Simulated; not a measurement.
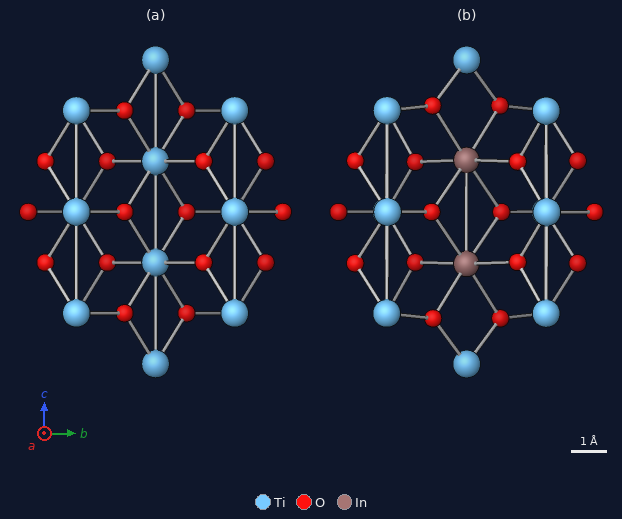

Left: perfect TiO2. Right: the same region with a pair of point defects, after relaxing the atoms in a supercell of 72 sites. The picture is a ball-and-stick view of the atoms within 4.6 Å of one point, in a slice 5.0 Å thick across the line of sight, seen along the a axis.

All numbers below come from DFT, PBEsol, PAW, plane waves. Settings: plane-wave cutoff 420 eV; k-point mesh 1 × 1 × 1; mesh shifted by (0.25, 0.25, 0.25); collinear spin. Fermi-Dirac smearing of 0.01 eV. The axes drawn are those of the host's conventional cell.

**What kind of defect was made?**

Two titanium atoms are replaced by indium, the two sites 2.9 Å apart.

The charge state of the cell is 0.

**What does the relaxation do around it?**

One site: in the host the Ti atom has 6 O at 1.94 to 1.98 Å; the In atom ends with 6 O at 2.08 to 2.10 Å. The other site: in the host the Ti atom has 6 O at 1.94 to 1.98 Å; the In atom ends with 6 O at 2.07 to 2.10 Å. Of the host's atoms, an oxygen atom moves furthest from its site, by 0.18 Å. The cell ends without a net magnetic moment.

A run of the PBEsol relaxation behind this (72 atoms in its input) took 10 s on one NVIDIA GB200 GPU, with 8 threads of Arm Neoverse V2. Launch command: `dft run in.yaml --threads 8 --pin off --max-ram 118750MiB --runs-dir r --events-out ev --progress --plain --backend cuda --devices 0, --max-vram 170GiB`. The machine was shared, and the program was a development build.
